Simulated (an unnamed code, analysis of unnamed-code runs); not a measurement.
## Optical absorption band of the F+ centre in CaO (PBE)

How near does this set-up come to the measured optical absorption band? Subject: F+ centre in CaO. Set-up: PBE, 64-site cell, PBE lattice, 420 eV, k: the zone centre alone. The model is a cell of 64 host atoms with 1 O taken out. The excitation energy is a difference of total energies with one electron moved up within one spin channel. A local or semilocal functional is the cheapest first rung.

**The experiment.** Vertical absorption energy: 3.7 eV, by optical absorption (quoted in “Electronic Structure of the F Center in the Alkaline Earth Oxides”, 1976, T. M. Wilson and R. F. Wood, quoting earlier work (1968)). The runs below try to reproduce this.

Method: plane-wave PAW DFT, PBE; relaxation of all atoms of a defect supercell, in the unnamed code.

**1. The starting structure**

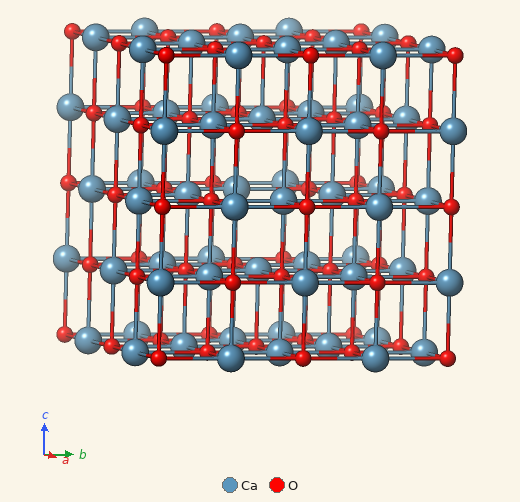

The cell as given, slightly off an axis (calcium blue, oxygen red). Some periodic images of atoms are drawn too.

The cell holds 63 atoms: 32 Ca and 31 O. Cell: a = 9.662 Å, b = 9.662 Å, c = 9.662 Å, α = 90.0°, β = 90.0°, γ = 90.0°. It derives from CaO (space group Fm-3m). Nearest the centre at fractional (0.250, 0.500, 0.500): Ca28 at 2.42 Å, Ca27 at 2.42 Å, Ca12 at 2.42 Å, Ca19 at 2.42 Å, Ca25 at 2.42 Å, Ca56 at 2.42 Å, O24 at 3.42 Å, O16 at 3.42 Å. The cell carries charge +1.

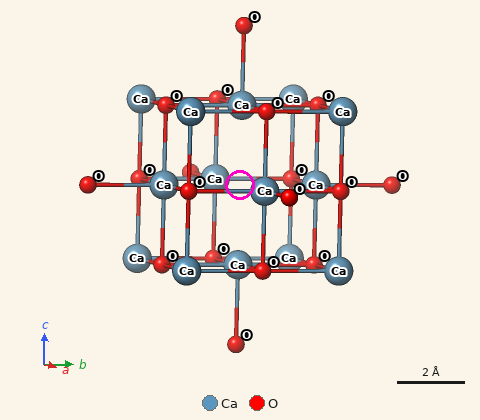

The atoms within 5 Å of the centre. A ring marks the centre wherever it is empty.

The host's primitive cell comes from a first run (plane-wave PAW DFT, PBE; relaxation of the host's cell and atoms): vectors of 3.416, 3.416 and 3.416 Å. That is 14.09 Å³ an atom. The supercell is built on it.

**2. Relaxation, charge +1**

Every later number rests on the structure around the defect, so the atoms are relaxed at the host's lattice first.

File relax/input.yaml:

```yaml
relax:
  f_tol: 0.02
  max_steps: 80
  escape_saddle: false
crystal:
  lattice:
    - [9.66155723, 0.0, 0.0]
    - [0.0, 9.66155723, 0.0]
    - [0.0, 0.0, 9.66155723]
  atoms:
    - { symbol: Ca, position: [0.0, 0.0, 0.0] }
    - { symbol: Ca, position: [0.0, 0.25, 0.25] }
    - { symbol: Ca, position: [0.25, 0.0, 0.25] }
    - { symbol: Ca, position: [0.25, 0.25, 0.0] }
    - { symbol: O, position: [0.0, 0.0, 0.25] }
    - { symbol: O, position: [0.0, 0.25, 0.0] }
    - { symbol: O, position: [0.25, 0.0, 0.0] }
    - { symbol: O, position: [0.25, 0.25, 0.25] }
    - { symbol: Ca, position: [0.0, 0.0, 0.5] }
    - { symbol: Ca, position: [0.0, 0.25, 0.75] }
    - { symbol: Ca, position: [0.25, 0.0, 0.75] }
    - { symbol: Ca, position: [0.25, 0.25, 0.5] }
    - { symbol: O, position: [0.0, 0.0, 0.75] }
    - { symbol: O, position: [0.0, 0.25, 0.5] }
    - { symbol: O, position: [0.25, 0.0, 0.5] }
    - { symbol: O, position: [0.25, 0.25, 0.75] }
    - { symbol: Ca, position: [0.0, 0.5, 0.0] }
    - { symbol: Ca, position: [0.0, 0.75, 0.25] }
    - { symbol: Ca, position: [0.25, 0.5, 0.25] }
    - { symbol: Ca, position: [0.25, 0.75, 0.0] }
    - { symbol: O, position: [0.0, 0.5, 0.25] }
    - { symbol: O, position: [0.0, 0.75, 0.0] }
    - { symbol: O, position: [0.25, 0.5, 0.0] }
    - { symbol: O, position: [0.25, 0.75, 0.25] }
    - { symbol: Ca, position: [0.0, 0.5, 0.5] }
    - { symbol: Ca, position: [0.0, 0.75, 0.75] }
    - { symbol: Ca, position: [0.25, 0.5, 0.75] }
    - { symbol: Ca, position: [0.25, 0.75, 0.5] }
    - { symbol: O, position: [0.0, 0.5, 0.75] }
    - { symbol: O, position: [0.0, 0.75, 0.5] }
    - { symbol: O, position: [0.25, 0.75, 0.75] }
    - { symbol: Ca, position: [0.5, 0.0, 0.0] }
    - { symbol: Ca, position: [0.5, 0.25, 0.25] }
    - { symbol: Ca, position: [0.75, 0.0, 0.25] }
    - { symbol: Ca, position: [0.75, 0.25, 0.0] }
    - { symbol: O, position: [0.5, 0.0, 0.25] }
    - { symbol: O, position: [0.5, 0.25, 0.0] }
    - { symbol: O, position: [0.75, 0.0, 0.0] }
    - { symbol: O, position: [0.75, 0.25, 0.25] }
    - { symbol: Ca, position: [0.5, 0.0, 0.5] }
    - { symbol: Ca, position: [0.5, 0.25, 0.75] }
    - { symbol: Ca, position: [0.75, 0.0, 0.75] }
    - { symbol: Ca, position: [0.75, 0.25, 0.5] }
    - { symbol: O, position: [0.5, 0.0, 0.75] }
    - { symbol: O, position: [0.5, 0.25, 0.5] }
    - { symbol: O, position: [0.75, 0.0, 0.5] }
    - { symbol: O, position: [0.75, 0.25, 0.75] }
    - { symbol: Ca, position: [0.5, 0.5, 0.0] }
    - { symbol: Ca, position: [0.5, 0.75, 0.25] }
    - { symbol: Ca, position: [0.75, 0.5, 0.25] }
    - { symbol: Ca, position: [0.75, 0.75, 0.0] }
    - { symbol: O, position: [0.5, 0.5, 0.25] }
    - { symbol: O, position: [0.5, 0.75, 0.0] }
    - { symbol: O, position: [0.75, 0.5, 0.0] }
    - { symbol: O, position: [0.75, 0.75, 0.25] }
    - { symbol: Ca, position: [0.5, 0.5, 0.5] }
    - { symbol: Ca, position: [0.5, 0.75, 0.75] }
    - { symbol: Ca, position: [0.75, 0.5, 0.75] }
    - { symbol: Ca, position: [0.75, 0.75, 0.5] }
    - { symbol: O, position: [0.5, 0.5, 0.75] }
    - { symbol: O, position: [0.5, 0.75, 0.5] }
    - { symbol: O, position: [0.75, 0.5, 0.5] }
    - { symbol: O, position: [0.75, 0.75, 0.75] }
total_charge: 1
basis:
  ecutwfc: 420
  xc_grid: 2
hamiltonian:
  xc: pbe
kpoints:
  mp_grid: { grid: [1, 1, 1] }
magnetization:
  spin_polarized: true
  initial_magnetization: 1
  spin_locking: { lock_magnetization: hard }
scf:
  occupations: { method: fermi_dirac, width: 0.01 }
  max_iter: 120
output:
  forces: true
checkpoint:
  write: "../relax.run"
  compress: false
  write_wavefunctions: true
  write_every: 100000
```

Run with:

```
dft run input.yaml --threads 2 --pin off --max-ram 3768MiB --backend cpu --events-out ev --progress --plain --runs-dir out
```

Numbers of over 12 decimals in the logs are rounded to 6 here.

The program printed:

```text
[... repeated set-up lines and file paths are left out, and long positions are rounded to six places ...]
Engine: dft, x86_64-unknown-linux-gnu
Pseudopotentials: kind: paw
Pseudopotential: Ca, paw, valence charge 10, recommended cutoff 420 eV (normal), Ca.paw
Pseudopotential: O, paw, valence charge 6, recommended cutoff 420 eV (normal), O.paw
Functional definition: PBE
  parameter kappa = 0.804
  parameter beta = 0.066725
  exchange = pbe_x(kappa = kappa, mu = beta*pi^2/3)
  correlation = pbe_c(beta = beta)
Crystal: 63 atoms, lattice volume = 901.865 Å³
Basis set: ecut = 420 eV, 17557 PW (Γ), exchange–correlation on 144×144×144 points (8 copies of the dense FFT grid, shifted against one another)
Bands: 316, of which v1, the nominal top of the filled ones, is band 253 counted from 1 (252 counted from 0)
Symmetry: 48 space group operations
Space group: Pm-3m (ITA 221), of the structure as read, at distance tolerance 9.7e-5 Å
Magnetic group: BNS 221.92 (UNI 1594), of the structure as read, at distance tolerance 9.7e-5 Å
k-points: 1
Non-local potential: Ca, projectors of the file, l = 0: 3, l = 1: 2, l = 2: 2
Non-local potential: O, projectors of the file, l = 0: 2, l = 1: 2, l = 2: 1
PAW form: soft (Blöchl's): semilocal exchange-correlation on the pseudo side does not see the compensation charge
PAW one-centre angular grid: Ca, 110 points (default); XC on 64 Gauss nodes
PAW one-centre angular grid: O, 110 points (default); XC on 64 Gauss nodes
Initial density: superposition of atomic densities (chi_scale 0.1, normalization cell, long waves kept (reshape's long-wave potential 0.39 eV rms))
Starting moments: Σ|m| = 1 μB on 63 of 63 sites
Initial wavefunctions: pseudopotential atomic-orbital guess
Functional: x = pbe(κ = 0.804, μ = 0.219515), c = pbe(β = 0.066725)
SCF iter   1: F=—  HF=-75863.011152 eV  |F-HF|=—  |Δ(HF+E_count)|=         —  Δρ=5.15e-2 (↑4.93e-2 ↓5.15e-2)  dr2=9.46e1  dr2_m=3.01e-2  M=1.000 μB ∫|m|=1.034 μB  β_m=0.30  ethr=3.10e-3  ⟨swp⟩=7.0  Hψ=2648  notcnv=0  defer=73
preconditioner: auto → Resta (q_TF=auto, 2.477 Å⁻¹)  ε∞=3.4  [insulator: Δε(μ)=1.671 eV  Ē_g=16.590 eV  σ=0.010 eV  W_gap=0.66  n_scr=250 (ndim 8)  ℏωp=26.0 eV  f_vac=0.000  D(μ)=66.66/eV (n_scr^D=738)  ε∞_Penn≈3.4]
spin=Collinear: Resta preconditioning applied to the charge; magnetization (m = ρ↑ − ρ↓) channel mixes plain (no charge-response kernel on spin).
SCF iter   2: F=—  HF=-75845.101740 eV  |F-HF|=—  |Δ(HF+E_count)|=    1.79e1  Δρ=1.91e-2 (↑1.83e-2 ↓1.91e-2)  dr2=1.41e1  dr2_m=6.61e-2  M=1.000 μB ∫|m|=1.098 μB  β_m=0.35  ethr=3.10e-3  ⟨swp⟩=4.0  Hψ=1252  notcnv=0  defer=112
SCF iter   3: F=—  HF=-75842.844102 eV  |F-HF|=—  |Δ(HF+E_count)|=    2.26e0  Δρ=1.17e-2 (↑1.12e-2 ↓1.17e-2)  dr2=5.42e0  dr2_m=2.75e-2  M=1.000 μB ∫|m|=1.077 μB  β_m=0.59  ethr=2.79e-3  ⟨swp⟩=2.5  Hψ=742  notcnv=0  defer=117
SCF iter   4: F=—  HF=-75842.728633 eV  |F-HF|=—  |Δ(HF+E_count)|=   1.15e-1  Δρ=3.64e-3 (↑3.57e-3 ↓3.64e-3)  dr2=3.86e-1  dr2_m=6.94e-4  M=1.000 μB ∫|m|=1.051 μB  β_m=0.67  ethr=1.07e-3  ⟨swp⟩=3.0  Hψ=1034  notcnv=0  defer=117
SCF iter   5: F=—  HF=-75842.869505 eV  |F-HF|=—  |Δ(HF+E_count)|=   1.41e-1  Δρ=2.20e-3 (↑2.20e-3 ↓2.18e-3)  dr2=1.57e-1  dr2_m=8.56e-5  M=1.000 μB ∫|m|=1.043 μB  β_m=0.62  ethr=7.64e-5  ⟨swp⟩=2.0  Hψ=861  notcnv=0  defer=117
SCF iter   6: F=—  HF=-75842.874265 eV  |F-HF|=—  |Δ(HF+E_count)|=   4.76e-3  Δρ=4.01e-4 (↑3.58e-4 ↓4.01e-4)  dr2=5.71e-3  dr2_m=1.63e-5  M=1.000 μB ∫|m|=1.039 μB  β_m=0.78  ethr=3.11e-5  ⟨swp⟩=3.0  Hψ=884  notcnv=0  defer=117
SCF iter   7: F=—  HF=-75842.881404 eV  |F-HF|=—  |Δ(HF+E_count)|=   7.14e-3  Δρ=1.31e-4 (↑1.31e-4 ↓1.19e-4)  dr2=4.47e-4  dr2_m=3.52e-6  M=1.000 μB ∫|m|=1.038 μB  β_m=0.81  ethr=1.13e-6  ⟨swp⟩=2.0  Hψ=870  notcnv=0  defer=117
SCF iter   8: F=—  HF=-75842.881635 eV  |F-HF|=—  |Δ(HF+E_count)|=   2.32e-4  Δρ=5.23e-5 (↑5.16e-5 ↓5.23e-5)  dr2=8.14e-5  dr2_m=2.10e-7  M=1.000 μB ∫|m|=1.038 μB  β_m=0.76  ethr=8.85e-8  ⟨swp⟩=2.0  Hψ=957  notcnv=0  defer=117
SCF iter   9: F=—  HF=-75842.881634 eV  |F-HF|=—  |Δ(HF+E_count)|=   1.77e-6  Δρ=3.03e-5 (↑3.00e-5 ↓3.03e-5)  dr2=2.62e-5  dr2_m=4.01e-8  M=1.000 μB ∫|m|=1.039 μB  β_m=0.66  ethr=1.61e-8  ⟨swp⟩=2.0  Hψ=764  notcnv=0  defer=117
SCF iter  10: F=-75842.881629 eV  HF=-75842.881630 eV  |F-HF|=7.48e-7  |Δ(HF+E_count)|=   3.88e-6  Δρ=8.03e-6 (↑8.03e-6 ↓7.78e-6)  dr2=1.93e-6  dr2_m=1.34e-8  M=1.000 μB ∫|m|=1.039 μB  ethr=1.98e-9  ⟨swp⟩=3.0  Hψ=1373  notcnv=0
SCF 1 converged in 10 iterations: F = -75842.881629 eV  dr2 = 1.93e-6
  greatest PAW one-centre occupation: 0.995 electrons in one spin orbital (limit 2), on the Ca atom at site 24 (counted from 0), in its partial waves of l = 0
relax step   1: F+E_penalty+E_count = -75842.88162889 eV  Δ(F+E_penalty+E_count) = +0.000e0 eV  max|allowed force component| = 1.543e0 eV/Å  Δτ_max = 0.0000 Å  (10 SCF iters, dr2 threshold 1.00e-5 eV, accepted)
[... the SCF cycles and remarks between the steps are left out from here to the last step ...]
relax step   2: F+E_penalty+E_count = -75843.22059492 eV  Δ(F+E_penalty+E_count) = -3.390e-1 eV  max|allowed force component| = 1.208e0 eV/Å  Δτ_max = 0.1954 Å  (7 SCF iters, dr2 threshold 1.00e-4 eV, accepted)
relax step   3: F+E_penalty+E_count = -75843.58313030 eV  Δ(F+E_penalty+E_count) = -3.625e-1 eV  max|allowed force component| = 1.839e-1 eV/Å  Δτ_max = 0.0591 Å  (6 SCF iters, dr2 threshold 9.12e-5 eV, accepted)
relax step   4: F+E_penalty+E_count = -75843.59747833 eV  Δ(F+E_penalty+E_count) = -1.435e-2 eV  max|allowed force component| = 2.169e-2 eV/Å  Δτ_max = 0.0167 Å  (7 SCF iters, dr2 threshold 2.11e-6 eV, accepted)
SCF iter   1: F=—  HF=-75843.596380 eV  |F-HF|=—  |Δ(HF+E_count)|=         —  Δρ=1.31e-4 (↑1.29e-4 ↓1.31e-4)  dr2=7.60e-4  dr2_m=5.49e-8  M=1.000 μB ∫|m|=1.031 μB  β_m=0.30  ethr=1.85e-6  ⟨swp⟩=6.0  Hψ=1497  notcnv=0  defer=107
SCF iter   2: F=—  HF=-75843.596210 eV  |F-HF|=—  |Δ(HF+E_count)|=   1.69e-4  Δρ=7.77e-5 (↑7.57e-5 ↓7.77e-5)  dr2=2.60e-4  dr2_m=2.82e-8  M=1.000 μB ∫|m|=1.031 μB  β_m=0.48  ethr=1.51e-7  ⟨swp⟩=2.0  Hψ=736  notcnv=0  defer=107
SCF iter   3: F=—  HF=-75843.596135 eV  |F-HF|=—  |Δ(HF+E_count)|=   7.57e-5  Δρ=2.40e-5 (↑2.39e-5 ↓2.40e-5)  dr2=2.09e-5  dr2_m=3.03e-9  M=1.000 μB ∫|m|=1.031 μB  β_m=0.53  ethr=5.16e-8  ⟨swp⟩=2.0  Hψ=943  notcnv=0  defer=107
SCF iter   4: F=—  HF=-75843.598095 eV  |F-HF|=—  |Δ(HF+E_count)|=   1.96e-3  Δρ=8.22e-6 (↑8.22e-6 ↓8.14e-6)  dr2=2.19e-6  dr2_m=2.84e-10  M=1.000 μB ∫|m|=1.031 μB  β_m=0.66  ethr=4.14e-9  ⟨swp⟩=2.0  Hψ=932  notcnv=0  defer=107
SCF iter   5: F=-75843.598095 eV  HF=-75843.598095 eV  |F-HF|=1.80e-9  |Δ(HF+E_count)|=   4.66e-7  Δρ=1.88e-6 (↑1.88e-6 ↓1.86e-6)  dr2=9.72e-8  dr2_m=5.18e-11  M=1.000 μB ∫|m|=1.031 μB  ethr=1.98e-11  ⟨swp⟩=2.0  Hψ=2013  notcnv=0
SCF 5 converged in 5 iterations: F = -75843.598095 eV  dr2 = 9.72e-8
relax step   5: F+E_penalty+E_count = -75843.59809502 eV  Δ(F+E_penalty+E_count) = -6.167e-4 eV  max|allowed force component| = 9.966e-4 eV/Å  Δτ_max = 0.0039 Å  (5 SCF iters, accepted)
NSCF: frozen V_eff on 1 k-points
the band table was solved once a step of the walk had ended and its energy, with any forces and stress, was formed, with the checks that follow a solve (2581 applications of the Hamiltonian). They found nothing against the state; [...]
SCF converged after 5 iterations
Magnetization: 1.0000 μB (253.0000 up, 252.0000 down)
Absolute magnetization: 1.0339 μB (∫|ρ↑−ρ↓|, with the PAW one-centre terms)
Spin contamination: 0.0014 ħ² per cell (⟨S²⟩ above its minimum at these occupations)
Per-site moments (μB) at R_I (Å): [(2.9842645338715944e-5, 0.991293), (-9.177167181678273e-6, 0.995260), (0.000513332, 0.984742), [... 60 left out ...]
Free energy (F): -75843.598095 eV
Harris-Foulkes:  -75843.598095 eV  (|F-HF|=1.80e-9)
Internal energy: -75843.598095 eV  (E = F + TS)
E sigma→0 (E₀):  -75843.598095 eV
Fermi energy:    9.717177 (↑ 10.082977, ↓ 8.946976) eV
--- Per-component energies (eV) ---
  E_band       = -3364.421686
  E_kinetic    = 14400.833741
  E_local      = -29166.102526  (includes V_loc(G=0)·N_el)
  E_nonlocal   = 3516.830012
  E_hartree    = 9761.994170
  E_xc         = -6738.537972
  E_vxc        = -8475.774920  (∫ρ·V_xc dr)
  E_paw        = -32362.324100  (= ΣΔE_a)
  E_vpaw       = -3164.277695  (= ΣTr[D̂ρ^β])
  E_aug_tail   = 0.074227  (compensation charges beyond the density's cutoff)
  E_ewald      = -35256.365647
  E_smearing   = -0.000000  (= −TS)
  E_closure    = -0.000000  (closes the sum)
  E_deformation_potential = 18.780863  (in the stress; not in F)
  Σ components = -75843.598095   (vs F -75843.598095, Δ=0.00e0)
--- Forces (eV/Å), atoms counted from 1 ---
  atom   1  Ca     0.00093470     0.00000000    -0.00000000
  atom   2  Ca     0.00046597     0.00046597     0.00046597
  [... 5 atoms left out ...]
  atom   8  O      0.00000000    -0.00054150    -0.00054150
  [... 3 atoms left out ...]
  atom  12  Ca    -0.00000000    -0.00098986     0.00000000
  [... 1 atom left out ...]
  atom  14  O     -0.00054150    -0.00054150    -0.00000000
  [... 4 atoms left out ...]
  atom  19  Ca    -0.00000000     0.00000000    -0.00098986
  [... 4 atoms left out ...]
  atom  24  O      0.00000000     0.00054150    -0.00054150
  atom  25  Ca    -0.00098986     0.00000000     0.00000000
  [... 1 atom left out ...]
  atom  27  Ca    -0.00000000     0.00000000     0.00098986
  atom  28  Ca     0.00000000     0.00098986     0.00000000
  [... 2 atoms left out ...]
  atom  31  O      0.00000000     0.00054150     0.00054150
  [... 24 atoms left out ...]
  atom  56  Ca     0.00098986    -0.00000000     0.00000000
  [... 7 atoms left out ...]
  max |Σ_I F_I| component: 1.73e-18 eV/Å
--- Band table (eV) ---
  k-point 0 ↑: bands = ["-30.3181", "-30.2858", "-30.2858", "-30.2858", [... 308 left out ...] "15.1289", "15.1289", "15.1656", "15.1656"]
  k-point 0 ↓: bands = ["-30.2961", "-30.2624", "-30.2624", "-30.2591", [... 308 left out ...] "15.1396", "15.1396", "15.1693", "15.1693"]
--- Relaxed structure (5 steps of the walk, 5 accepted, 0 SCFs on fresh bases) ---
  F+E_penalty+E_count = -75843.59809502 eV   max|allowed force component| = 9.966e-4 eV/Å
  atoms:
    - { symbol: Ca, position: [-0.001269, 1.0669631377590054e-19, 0] }
    - { symbol: Ca, position: [0.000285, 0.250285, 0.250285] }
    [... 5 atoms left out ...]
    - { symbol: O, position: [0.25, 0.252002, 0.252002] }
    [... 3 atoms left out ...]
    - { symbol: Ca, position: [0.25, 0.237058, 0.5] }
    [... 1 atom left out ...]
    - { symbol: O, position: [0.002002, 0.252002, 0.5] }
    [... 4 atoms left out ...]
    - { symbol: Ca, position: [0.25, 0.5, 0.237058] }
    [... 4 atoms left out ...]
    - { symbol: O, position: [0.25, 0.747998, 0.252002] }
    - { symbol: Ca, position: [-0.012942, 0.5, 0.5] }
    [... 1 atom left out ...]
    - { symbol: Ca, position: [0.25, 0.5, 0.762942] }
    - { symbol: Ca, position: [0.25, 0.762942, 0.5] }
    [... 2 atoms left out ...]
    - { symbol: O, position: [0.25, 0.747998, 0.747998] }
    [... 24 atoms left out ...]
    - { symbol: Ca, position: [0.512942, 0.5, 0.5] }
    [... 7 atoms left out ...]
```

Elapsed: 47 s, on 2 threads of Intel Xeon 6975P-C (Granite Rapids), shared host; peak memory 1.9 GiB; 91 s of CPU time.

Relaxation path:

```
step  energy less that of the first step (eV)  largest force component (eV/Å)
   1                                   0.0000                          1.5429
   2                                  -0.3390                          1.2079
   3                                  -0.7015                          0.1839
   4                                  -0.7158                          0.0217
   5                                  -0.7165                          0.0010
```

The run keeps the 48 symmetry operations that it works with, so distortions that break them were not tested.

The atoms that moved most (Å):

```
atom      dx      dy      dz  length
Ca12   0.000  -0.125   0.000   0.125
Ca27   0.000   0.000   0.125   0.125
Ca28   0.000   0.125   0.000   0.125
Ca19   0.000   0.000  -0.125   0.125
Ca56   0.125   0.000   0.000   0.125
Ca25  -0.125   0.000   0.000   0.125
 Ca3   0.000   0.000  -0.028   0.028
 Ca4   0.000  -0.028   0.000   0.028
```

The atoms nearest to the centre after the run:

```
atom  distance (Å)
Ca12         2.540
Ca27         2.540
Ca28         2.540
Ca19         2.540
Ca25         2.540
Ca56         2.540
 O60         3.389
 O31         3.389
 O61         3.389
 O30         3.389
 O24         3.389
 O52         3.389
 O45         3.389
 O29         3.389
 O16         3.389
  O8         3.389
```

Read from the output:

* free energy: -75843.5981 eV
* total moment: 1 μB
* integral of the absolute spin density: 1.034 μB
* spin contamination: 0.001442

(Continued in part 2 of 2.)

[Logs are printed without paths, hosts, clocks, repeated set-up lines and the standing remarks that a program may print on its own settings, such as how far it seeks lower states.]

[Hosts, paths, dates, database ids (printed as entryN), source tags and the programs' standing remarks are cut or masked in the printed files.]

[For some hosts the program warned that the k-mesh of the response run may be too coarse for force constants and the static dielectric constant; such warnings are not shown here.]
